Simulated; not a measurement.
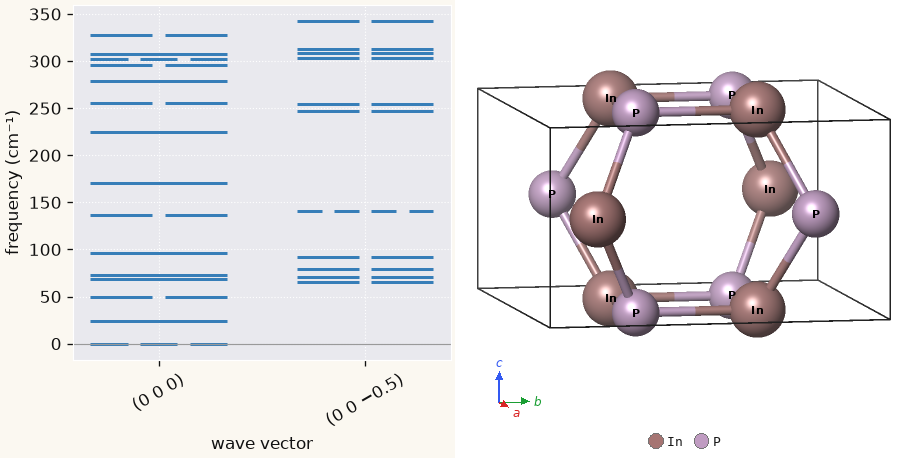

**Figure.** Phonon frequencies at several wave vectors (in fractions of the reciprocal vectors of the given cell) for InP, space group P4_2/mnm (No. 136) (cell built by us, not taken from a database). Imaginary frequencies are drawn as negative. The cell is drawn beside the plot.

No frequency is imaginary, so the structure is stable to these displacements at the wave vectors computed. The highest mode among the wave vectors computed lies at 342.8 cm⁻¹, at (0 0 −0.5) (at the zone centre itself the field of polar modes is left out).

Computed with an electronic-structure code: harmonic phonon frequencies at the irreducible points of a q mesh with atoms at rest in the given cell, q in fractions of the reciprocal cell vectors, no long-range term at q = 0, imaginary frequencies are negative, the first points where there are many; plane waves with PAW datasets. Level: PBE, no spin polarisation.

wave cutoff 420 eV; k mesh 6×6×8; occupations fixed; pressure 0 GPa; phonon method linear response; q mesh 1×1×2.

The given structure:
```yaml
crystal:
  lattice:
    - [7.27667, 0.00000, 0.00000]
    - [0.00000, 7.27667, 0.00000]
    - [0.00000, 0.00000, 4.21574]
  atoms:
    - { symbol: In, position: [0.67815, 0.67815, 0.00000] }
    - { symbol: In, position: [0.82185, 0.17815, 0.50000] }
    - { symbol: In, position: [0.32185, 0.32185, 0.00000] }
    - { symbol: In, position: [0.17815, 0.82185, 0.50000] }
    - { symbol: P, position: [0.81952, 0.81952, 0.50000] }
    - { symbol: P, position: [0.68048, 0.31952, 0.00000] }
    - { symbol: P, position: [0.18048, 0.18048, 0.50000] }
    - { symbol: P, position: [0.31952, 0.68048, 0.00000] }
```

Note: response not fully shown to be converged on the k mesh.

Timing: the PBE phonon run behind this took 5.1 min on 4 threads of Intel Xeon 6975P-C (Granite Rapids), with a peak memory of 6 GiB. Command: `dft run input.yaml --threads 4 --pin off --max-ram 8192MiB --backend cpu --events-out ev --progress --plain --runs-dir out`. The host was shared with other jobs. The program was a development build.
